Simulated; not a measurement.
## GW calculation of InGaN2

- system: InGaN2 (P3m1, 4 atoms in the cell)
- method: G0W0 on r2SCAN, plane waves, PAW, no spin polarisation

The structure was built on a prototype by a generator; it need not be a known phase. The geometry comes from this level: r2SCAN. It belongs to a series of runs on one base structure; here: k mesh. Figures and captions count atoms from 1; the log counts them from 0 in places.

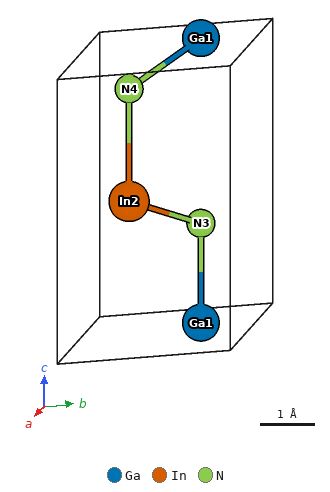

Figure 1. The structure (ball-and-stick view of the cell of the calculation, seen slightly off an axis; atoms are numbered from 1 in the order of the input). Near neighbours in the crystal (not all of them lie inside the picture): Ga has 4 N at 1.92 to 2.03 Å; In has 4 N at 2.10 to 2.18 Å; N has 1 Ga at 1.92 Å and 3 In at 2.10 Å; N has 3 Ga at 2.03 Å and 1 In at 2.18 Å.

Input
```yaml
crystal:
  lattice:
    - [3.3593858839, 0.0, 0.0]
    - [-1.6796929419, 2.9093135165, 0.0]
    - [0.0, 0.0, 5.5048038406]
  atoms:
    - { symbol: Ga, position: [0.3333333333, 0.6666666667, 0.0024208227] }
    - { symbol: In, position: [0.6666666667, 0.3333333333, 0.5002698725] }
    - { symbol: "N", position: [0.3333333333, 0.6666666667, 0.3516954193] }
    - { symbol: "N", position: [0.6666666667, 0.3333333333, 0.8956138856] }
kpoints:
  mp_grid: { grid: [6, 6, 4] }
hamiltonian:
  xc: r2scan
scf:
  occupations: { method: fixed }
gw:
  n_empty_bands: 87
  ecut_chi: 80
  qp_bands: [v2, c2]
  qp_kpoints: band_edges
  screening: { model: contour_deformation }
```

Machine: 2 threads of Arm Neoverse V1, 24 GiB of memory available, shared host.

Run as:
```bash
dft run input.yaml --threads 2 --pin off --max-ram 3686MiB --backend cpu --events-out ev --progress --plain --runs-dir out
```

Output
```
Engine: dft, aarch64-unknown-linux-gnu
Pseudopotentials: kind: paw
Pseudopotential: Ga, paw, valence charge 13, recommended cutoff 500 eV (meta_gga), Ga.paw
Pseudopotential: In, paw, valence charge 13, recommended cutoff 500 eV (meta_gga), In.paw
Pseudopotential: N, paw, valence charge 5, recommended cutoff 500 eV (meta_gga), N.paw
Functional definition: r2SCAN
  parameter k0 = 0.174
  parameter k1 = 0.065
  parameter a1 = 4.9479
  exchange = r2scan_x(k0 = k0, k1 = k1, a1 = a1)
  correlation = r2scan_c
Crystal: 4 atoms, lattice volume = 53.801 Å³
Basis set: ecut = 500 eV, 1365 PW (Γ), exchange–correlation on 100×100×180 points (64 copies of the dense FFT grid, shifted against one another)
Bands: 22, of which v1, the nominal top of the filled ones, is band 18 counted from 1 (17 counted from 0)
Symmetry: 6 space group operations
Space group: P3m1 (ITA 156), of the structure as read, at distance tolerance 3.8e-5 Å
k-points: 24 of 144 (time reversal used)
Non-local potential: Ga, projectors of the file, l = 0: 2, l = 1: 2, l = 2: 3, l = 3: 1
Non-local potential: In, projectors of the file, l = 0: 2, l = 1: 2, l = 2: 2, l = 3: 2
Non-local potential: N, projectors of the file, l = 0: 2, l = 1: 2, l = 2: 1
PAW form: soft (Blöchl's): semilocal exchange-correlation on the pseudo side does not see the compensation charge
PAW frozen core: Ga, regenerated for the run's functional (the file was generated under x = pbe(κ = 0.804, μ = 0.2195149727645171), c = pbe(β = 0.06672455060314922))
PAW frozen core: In, regenerated for the run's functional (the file was generated under x = pbe(κ = 0.804, μ = 0.2195149727645171), c = pbe(β = 0.06672455060314922))
PAW frozen core: N, regenerated for the run's functional (the file was generated under x = pbe(κ = 0.804, μ = 0.2195149727645171), c = pbe(β = 0.06672455060314922))
PAW one-centre angular grid: Ga, 590 points (default); XC on 160 Gauss nodes
PAW one-centre angular grid: In, 590 points (default); XC on 289 of its mesh's 2783 points in the sphere
PAW one-centre angular grid: N, 302 points (default); XC on 160 Gauss nodes
Initial density: superposition of atomic densities (neutral atoms: chi_scale 0, normalization atom), corrected by the library's trained network
Initial wavefunctions: pseudopotential atomic-orbital guess
Functional: x = r2scan, c = r2scan; τ floored in thin density (d = 2e-4 eV/Å³)
SCF iter   1: F=—  HF=-10172.824428 eV  |F-HF|=—  |Δ(HF+E_count)|=         —  Δρ=1.09e-2  dr2=2.98e-2  dr2_τ=1.64e-1  ethr=1.77e-3  ⟨swp⟩=5.0  Hψ=1979  notcnv=0  defer=47
preconditioner: auto → Resta (q_TF=auto, 2.552 Å⁻¹)  ε∞=4.4  [insulator: Δε(μ)=0.671 eV  Ē_g=16.533 eV  n_scr=22 (ndim 8)  ℏωp=30.4 eV  f_vac=0.010  ε∞_Penn≈4.4]
SCF iter   2: F=—  HF=-10172.877503 eV  |F-HF|=—  |Δ(HF+E_count)|=   5.31e-2  Δρ=5.38e-3  dr2=9.89e-3  dr2_τ=3.57e-4  ethr=8.26e-5  ⟨swp⟩=2.9  Hψ=1238  notcnv=0  defer=47
SCF iter   3: F=—  HF=-10172.876863 eV  |F-HF|=—  |Δ(HF+E_count)|=   6.40e-4  Δρ=2.89e-3  dr2=1.98e-3  dr2_τ=1.23e-4  ethr=2.75e-5  ⟨swp⟩=3.0  Hψ=980  notcnv=0  defer=48
SCF iter   4: F=—  HF=-10172.876926 eV  |F-HF|=—  |Δ(HF+E_count)|=   6.31e-5  Δρ=3.19e-4  dr2=4.27e-5  dr2_τ=8.38e-6  ethr=5.51e-6  ⟨swp⟩=3.0  Hψ=1008  notcnv=0  defer=48
SCF iter   5: F=—  HF=-10172.876953 eV  |F-HF|=—  |Δ(HF+E_count)|=   2.71e-5  Δρ=1.07e-4  dr2=4.09e-6  dr2_τ=3.38e-7  ethr=1.19e-7  ⟨swp⟩=2.0  Hψ=684  notcnv=0  defer=18
SCF iter   6: F=—  HF=-10172.876957 eV  |F-HF|=—  |Δ(HF+E_count)|=   3.78e-6  Δρ=3.41e-5  dr2=6.62e-7  dr2_τ=7.83e-8  ethr=1.14e-8  ⟨swp⟩=2.0  Hψ=943  notcnv=0  defer=31
SCF iter   7: F=-10172.876957 eV  HF=-10172.876957 eV  |F-HF|=8.33e-10  |Δ(HF+E_count)|=   1.42e-7  Δρ=1.07e-5  dr2=5.25e-8  dr2_τ=6.03e-9  ethr=2.78e-10  ⟨swp⟩=4.5  Hψ=2333  notcnv=0
SCF 1 converged in 7 iterations: F = -10172.876957 eV  dr2 = 5.25e-8
  greatest PAW one-centre occupation: 0.995 electrons in one spin orbital (limit 2), on the Ga atom at site 0 (counted from 0), in its partial waves of l = 2
NSCF: frozen V_eff on 24 k-points
G₀W₀ screening: q 1/24
G₀W₀ screening: q 2/24 (q-point 16)
G₀W₀ screening: q 3/24 (q-point 18)
G₀W₀ screening: q 4/24 (q-point 19)
G₀W₀ screening: q 5/24 (q-point 20)
G₀W₀ screening: q 6/24 (q-point 21)
G₀W₀ screening: q 7/24 (q-point 4)
G₀W₀ screening: q 8/24 (q-point 5)
G₀W₀ screening: q 9/24 (q-point 6)
G₀W₀ screening: q 10/24 (q-point 7)
G₀W₀ screening: q 11/24 (q-point 8)
G₀W₀ screening: q 12/24 (q-point 9)
G₀W₀ screening: q 13/24 (q-point 10)
G₀W₀ screening: q 14/24 (q-point 11)
G₀W₀ screening: q 15/24 (q-point 13)
G₀W₀ screening: q 16/24 (q-point 15)
G₀W₀ screening: q 17/24
G₀W₀ screening: q 18/24 (q-point 23)
G₀W₀ screening: q 19/24 (q-point 12)
G₀W₀ screening: q 20/24 (q-point 14)
G₀W₀ screening: q 21/24 (q-point 2)
G₀W₀ screening: q 22/24
G₀W₀ screening: q 23/24 (q-point 24)
G₀W₀ screening: q 24/24 (q-point 3)
G₀W₀ self-energy: k 1/16
G₀W₀ self-energy: k 2/16
G₀W₀ self-energy: k 3/16
G₀W₀ self-energy: k 4/16
G₀W₀ self-energy: k 5/16
G₀W₀ self-energy: k 6/16
G₀W₀ self-energy: k 7/16
G₀W₀ self-energy: k 8/16
G₀W₀ self-energy: k 9/16
G₀W₀ self-energy: k 10/16
G₀W₀ self-energy: k 11/16
G₀W₀ self-energy: k 12/16
G₀W₀ self-energy: k 13/16
G₀W₀ self-energy: k 14/16
G₀W₀ self-energy: k 15/16
G₀W₀ self-energy: k 16/16
SCF converged after 7 iterations
Free energy (F): -10172.876957 eV
Harris-Foulkes:  -10172.876957 eV  (|F-HF|=8.33e-10)
Internal energy: -10172.876957 eV  (E = F + TS)
E sigma→0 (E₀):  -10172.876957 eV
Fermi energy:    9.494622 eV
--- Per-component energies (eV) ---
  E_band       = -29.018433
  E_kinetic    = 620.622974
  E_local      = -3262.693062  (includes V_loc(G=0)·N_el)
  E_nonlocal   = 892.040948
  E_hartree    = 1412.305245
  E_xc         = -380.746240
  E_vxc        = -332.526859  (∫ρ·V_xc dr)
  E_paw        = -6454.534572  (= ΣΔE_a)
  E_vpaw       = -790.917527  (= ΣTr[D̂ρ^β])
  E_aug_tail   = -0.000001  (compensation charges beyond the density's cutoff)
  E_vtau       = 19.842997  (kinetic-family band-sum trace: ∫τ·v_τ [+ j·A + Jᵃ·Aᵃ] dr)
  E_ewald      = -3000.125594
  E_core_change = 0.253347  (= ΣΔE_core)
  E_smearing   = -0.000000  (= −TS)
  E_closure    = -0.000000  (closes the sum)
  Σ components = -10172.876957   (vs F -10172.876957, Δ=0.00e0)
--- Band table (eV; the first three rows and the last of 24) ---
  k-point 0: bands = ["-6.6464", "-6.2550", "-4.6413", "-4.6413", "-4.6150", "-4.4833", "-4.4833", "-4.3638", "-4.3638", "-3.9672", "-3.9672", "-2.7736", "2.8228", "8.2540", "8.2540", "9.1818", "9.4946", "9.4946", "10.1613", "13.2987", "17.6183", "19.2240"]
  k-point 1: bands = ["-6.5737", "-6.2345", "-4.6410", "-4.6410", "-4.5113", "-4.4952", "-4.4952", "-4.3506", "-4.3506", "-3.9696", "-3.9696", "-3.2603", "3.6967", "7.6554", "8.3604", "8.3604", "9.3774", "9.3774", "11.4891", "13.2810", "17.1924", "19.2343"]
  k-point 2: bands = ["-6.5005", "-6.2086", "-4.6403", "-4.6403", "-4.5064", "-4.5064", "-4.3385", "-4.3385", "-4.1993", "-3.9722", "-3.9722", "-3.9165", "5.3487", "5.8428", "8.4995", "8.4995", "9.2273", "9.2273", "12.4932", "13.1165", "16.6797", "18.7692"]
  k-point 23: bands = ["-6.4422", "-5.9753", "-4.5505", "-4.5426", "-4.5122", "-4.4552", "-4.2501", "-4.1457", "-4.0690", "-4.0317", "-2.7685", "-1.9234", "3.3678", "4.1257", "5.3637", "5.9486", "7.6425", "8.2142", "15.3854", "15.4563", "15.8198", "17.1569"]
--- G₀W₀: contour deformation, 7 samples at zero and on the imaginary axis and 2 off it, 144 q-points, 87 empty bands' worth ---
  eigenvalues of the whole cell's RPA ε∞ on this k-mesh (on a slab, of 1 + 4πα/V) = 9.6587, 14.0761, 14.0761; static W/v taken at q = 0 is 0.077739
  gw.qp_kpoints: band_edges: 16 of 24 stored k-points solved, in 1 pass; an edge of the gap read off the rows below is read off those points alone
    valence top: of the k-points left out ik 14 came nearest to being solved in a further pass, in band 18 (counted from 1, as in the quasiparticle table): it holds the edge there only if its correction is more favourable than any solved in that band by at least 0.868 eV; those differ by 0.306 eV
    conduction bottom: of the k-points left out ik 14 came nearest to being solved in a further pass, in band 19 (counted from 1, as in the quasiparticle table): it holds the edge there only if its correction is more favourable than any solved in that band by at least 2.727 eV; those differ by 0.459 eV
  `?` marks the rows in doubt; gw_qp.tsv's column doubts and the gw_qp event give each row's grounds
    ik  band        ε_KS         Σx   Σc(E_QP)       V_xc       Z   E_QP_lin       E_QP  E_QP is
     0    17      9.4946   -23.0460     3.2279   -19.9558  0.7201     9.6310     9.6324  root
     0    18      9.4946   -23.0460     3.2279   -19.9558  0.7201     9.6310     9.6324  root
     0    19     10.1613   -11.2395    -3.1393   -14.8379  0.7566    10.6485    10.6204  root
     0    20     13.2987    -9.6644    -4.2000   -14.3785  0.7561    13.8543    13.8128  root
     1    17      9.3774   -22.9354     3.2838   -19.7732  0.7194     9.4980     9.4990  root
     1    18      9.3774   -22.9354     3.2838   -19.7732  0.7194     9.4980     9.4990  root
     1    19     11.4891   -12.4083    -3.0058   -15.9642  0.7445    12.0908    12.0392  root
     1    20     13.2810    -9.8284    -4.1758   -14.5435  0.7519    13.8692    13.8201  root
     2    17      9.2273   -22.7699     3.3600   -19.5126  0.7185     9.3293     9.3301  root
     2    18      9.2273   -22.7699     3.3600   -19.5126  0.7185     9.3293     9.3301  root
     2    19     12.4932   -10.7733    -3.8026   -15.1649  0.7437    13.1521    13.0822  root
     2    20     13.1165   -10.9566    -3.9375   -15.4845  0.7413    13.7782    13.7069  root
     3    17      9.0405   -22.6165     3.1664   -19.5405  0.7195     9.1303     9.1309  root
     3    18      9.2736   -22.8918     3.2893   -19.7108  0.7191     9.3811     9.3819  root
     3    19     11.8000   -12.1808    -3.1090   -15.8513  0.7435    12.4174    12.3614  root
     3    20     14.4476    -9.9835    -4.4305   -15.0099  0.7439    15.1179    15.0434  root
     4    17      8.8106   -22.3625     3.2782   -19.1371  0.7179     8.8632     8.8634  root
     4    18      9.1064   -22.7161     3.3453   -19.4556  0.7181     9.1906     9.1912  root
     4    19     12.4730   -11.8474    -3.4518   -15.8969  0.7388    13.1446    13.0706  root
     4    20     14.3421   -10.1132    -4.4274   -15.1520  0.7404    15.0385    14.9535  root
     5    17      8.2475   -21.6937     3.4383   -18.2204  0.7129     8.2124     8.2125  root
     5    18      8.9030   -22.5084     3.4253   -19.1402  0.7168     8.9598     8.9601  root
     5    19     13.1972   -10.8641    -3.9488   -15.4254  0.7338    13.8945    13.8097  root
     5    20     14.0394   -10.8447    -4.2144   -15.6870  0.7357    14.7655    14.6673  root
     6    17      8.6857   -22.2429     3.2888   -18.9877  0.7171     8.7192     8.7193  root
     6    18      9.1215   -22.7507     3.3395   -19.4979  0.7184     9.2076     9.2082  root
     6    19     12.2892   -11.5527    -3.4360   -15.5663  0.7418    12.9301    12.8668  root
     6    20     14.4020   -10.1815    -4.4138   -15.2077  0.7390    15.0999    15.0143  root
     7    17      8.1900   -21.6772     3.3229   -18.3304  0.7148     8.1661     8.1662  root
     7    18      8.8066   -22.4873     3.4017   -19.1392  0.7169     8.8599     8.8603  root
     7    19     13.3386   -10.3809    -3.9954   -14.9461  0.7409    13.9690    13.9082  root
     7    20     14.9853    -8.8136    -4.4374   -13.7052  0.7511    15.4682    15.4395  root
     8    17      8.3220   -21.9370     3.3766   -18.5718  0.7147     8.3333     8.3334  root
     8    18      8.5770   -22.2496     3.4561   -18.8166  0.7151     8.6000     8.6001  root
     8    19     13.4705    -9.5095    -4.0835   -14.0845  0.7472    13.9978    13.9619  root
     8    20     14.7762    -9.2359    -4.3606   -14.0927  0.7420    15.3102    15.2725  root
     9    17      7.6880   -20.9871     3.4606   -17.4555  0.7093     7.6166     7.6170  root
     9    18      8.2712   -21.9371     3.5522   -18.3680  0.7125     8.2544     8.2544  root
     9    19     13.3114    -9.5225    -4.0060   -14.0020  0.7489    13.8167    13.7849  root
     9    20     14.3234    -8.6321    -4.1868   -13.2058  0.7528    14.7284    14.7103  root
    10    17      8.1990   -21.8831     3.3918   -18.4817  0.7143     8.1894     8.1894  root
    10    18      8.5886   -22.2692     3.4499   -18.8441  0.7154     8.6133     8.6133  root
    10    19     12.8552    -9.6053    -3.9068   -13.9814  0.7521    13.3553    13.3244  root
    10    20     14.9304    -8.4677    -4.3787   -13.2529  0.7495    15.3577    15.3368  root
    11    17      7.3359   -20.7337     3.4474   -17.1478  0.7084     7.1957     7.1974  root
    11    18      8.5714   -22.2513     3.4479   -18.8343  0.7156     8.6022     8.6023  root
    11    19     13.9798    -9.0649    -4.2357   -13.7809  0.7500    14.4937    14.4602  root
    11    20     14.9346    -8.9312    -4.3613   -13.6858  0.7524    15.3471    15.3278  root
    13    17      7.8359   -21.2552     3.4574   -17.7740  0.7103     7.8121     7.8121  root
    13    18      7.9641   -21.6278     3.6112   -17.9706  0.7102     7.9180     7.9181  root
    13    19     13.2510    -8.5701    -4.0626   -12.9902  0.7595    13.6230    13.6085  root
    13    20     13.7535    -8.6845    -4.0066   -12.9974  0.7597    14.0695    14.0597  root
    19    17      7.5279   -21.7095     3.5309   -18.1251  0.7114     7.4742     7.4744  root
    19    18      8.0566   -21.2847     3.4463   -17.8365  0.7115     8.0548     8.0548  root
    19    19     14.0168    -9.4537    -4.1543   -14.0662  0.7479    14.5039    14.4750  root
    19    20     14.8057    -8.7690    -4.2375   -13.3876  0.7504    15.2044    15.1867  root
    21    17      6.7565   -20.5429     3.6941   -16.7042  0.6968     6.6100     6.6119  root
    21    18      7.0637   -21.0434     3.6810   -17.1940  0.7034     6.8928     6.8953  root
    21    19     14.5325    -7.3185    -4.0282   -11.5003  0.7617    14.6880    14.6860  root
    21    20     16.3347   -10.3266    -4.9854   -16.0324  0.7091    17.1443    17.0551  root ?
    23    17      7.6425   -21.8173     3.5255   -18.2582  0.7125     7.6088     7.6089  root
    23    18      8.2142   -21.4807     3.4407   -18.0756  0.7119     8.2497     8.2499  root
    23    19     15.3854    -9.8043    -4.6935   -15.0432  0.7417    15.9840    15.9309  root
    23    20     15.4563    -8.1207    -4.4220   -12.8615  0.7505    15.7865    15.7751  root
```

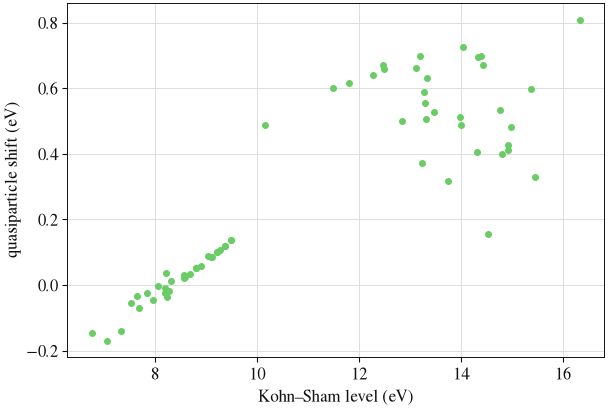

Figure 2. Quasiparticle corrections (linearised) against the Kohn–Sham levels, for the bands and k-points computed. On this mesh the gap goes from 0.67 to 0.99 eV.

Summary

```json
{"quantity": "outcome", "value": "converged"}
{"quantity": "space group (tolerance 0.01 Å)", "value": "P3m1 (156)"}
{"quantity": "electrons treated", "value": "36"}
{"quantity": "free energy", "value": "−10172.8770 eV"}
{"quantity": "Fermi energy", "value": "9.495 eV"}
{"quantity": "gap on the k-point mesh", "value": "0.67 eV"}
{"quantity": "quasiparticle gap on the mesh", "value": "0.99 eV"}
{"quantity": "wall time", "value": "2 min (CPU time 3.8 min)"}
{"quantity": "peak memory", "value": "0.5 GiB"}
```

Notes

The GW levels are not extrapolated in basis or mesh.
